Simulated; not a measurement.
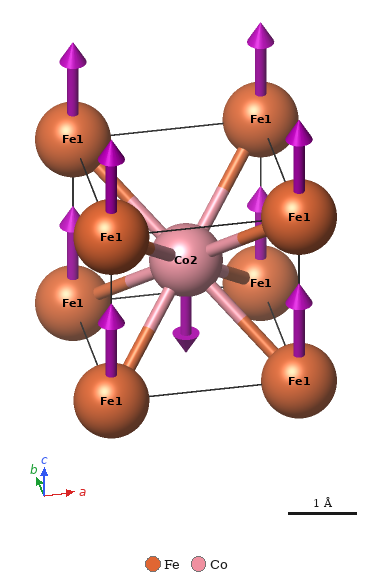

The lowest optical mode of solid FeCo (a generated structure), space group Pm-3m (No. 221), at the zone centre. The purple arrows give the relative displacements of the atoms. The picture is a ball-and-stick view of the cell of the calculation, seen from a free direction.

Level of theory: DFT PBE, scalar-relativistic, plane waves, PAW. Settings: plane-wave cutoff 420 eV; k-point mesh 20 × 20 × 20; occupations gaussian; smearing width 0.2 eV; collinear spin.

The frequencies depend somewhat on the k-mesh and the smearing.

Q: Is the structure stable against all modes at this point?

A: Yes: this softest mode has a real frequency, and so have all others here. That speaks for this wave vector alone: the rest of the zone isn't judged here. This is the T₁u mode (triply degenerate; one member of the set is drawn) at 245 cm⁻¹, the only optical level, infrared-active by symmetry. The Fe sublattice moves against the Co sublattice, along c; the kinetic energy is shared as Fe 51 %, Co 49 %. In this calculation the crystal has no gap, so free carriers would screen its infrared response.

Time and hardware: the PBE phonon run behind this needed 8.2 min of wall time on one thread of AMD EPYC (Zen 3), with a peak memory of 1.6 GiB. Launch command: `dft run input.yaml --threads 1 --pin off --max-ram 2560MiB --backend cpu --events-out ev --progress --plain --runs-dir out`. The host was shared with other jobs. The program was a development build.
